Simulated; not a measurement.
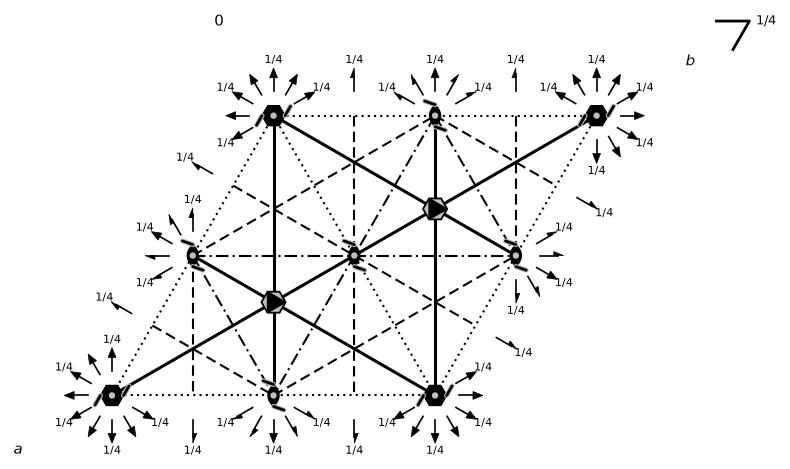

Symmetry elements of a space group, projected down c, computed from the operations of a computed or model structure of composition ThS, which need not be its known form.

Graphical symbols as in the International Tables (origin upper left, heights as fractions; handed screw axes are marked by their printed symbols).

Question: Give the Hermann–Mauguin symbol and number.

Answer: No. 194, P6₃/mmc; primitive hexagonal, point group 6/mmm, 24 general positions a cell.

Question: List the elements shown.

Answer: −6 axes along c at (1/3, 2/3), (2/3, 1/3); 6₃ axes along c at (0, 0); 2₁ axes along c at (0, 1/2), (1/2, 0), (1/2, 1/2); inversion centres at (0, 0), (0, 1/2), (1/2, 0), (1/2, 1/2); mirror planes holding c and [1 2 0] or [2 1 0] or [−1 1 0]; in-plane glide planes holding c and [1 2 0] or [2 1 0] or [−1 1 0]; c glide planes normal to a*, at x = 0; n glide planes normal to a*, at x = 1/2; c glide planes normal to b*, at y = 0; n glide planes normal to b*, at y = 1/2; c glide planes holding c and [1 1 0]; diagonal glide planes holding c and [1 1 0]; a mirror plane normal to c at height 1/4; 2 axes along [1 1 0] at height 0; 2 axes along [1 2 0] at height 1/4; 2 axes along [2 1 0] at height 1/4; 2 axes along [−1 1 0] at height 1/4; 2 axes along a at height 0; 2 axes along b at height 0; 2₁ axes along [1 1 0] at height 0; 2₁ axes along [1 2 0] at height 1/4; 2₁ axes along [2 1 0] at height 1/4; 2₁ axes along [−1 1 0] at height 1/4; 2₁ axes along a at height 0; 2₁ axes along b at height 0. Heights repeat every half period; positions are (a, b) fractions, modulo 1.

Question: Write the general positions (in any order).

Answer: x, y, z
−x, −y, −z
x−y, x, z+1/2
−x+y, −x, −z+1/2
−y, x−y, z
y, −x+y, −z
−x, −y, z+1/2
x, y, −z+1/2
−x+y, −x, z
x−y, x, −z
y, −x+y, z+1/2
−y, x−y, −z+1/2
−y, −x, −z+1/2
y, x, z+1/2
−x, −x+y, −z
x, x−y, z
−x+y, y, −z+1/2
x−y, −y, z+1/2
y, x, −z
−y, −x, z
x, x−y, −z+1/2
−x, −x+y, z+1/2
x−y, −y, −z
−x+y, y, z

Time and hardware: a run of the LDA fixed-volume relaxation behind this (4 atoms in its input) needed 5.9 s of wall time on 4 threads of Arm Neoverse N1, with a peak memory of 0.43 GiB. Launch command: `dft run input.yaml --threads 4 --pin off --max-ram 4096MiB --backend cpu --events-out ev --progress --plain --runs-dir out`. The host was shared, and the program was a development build.
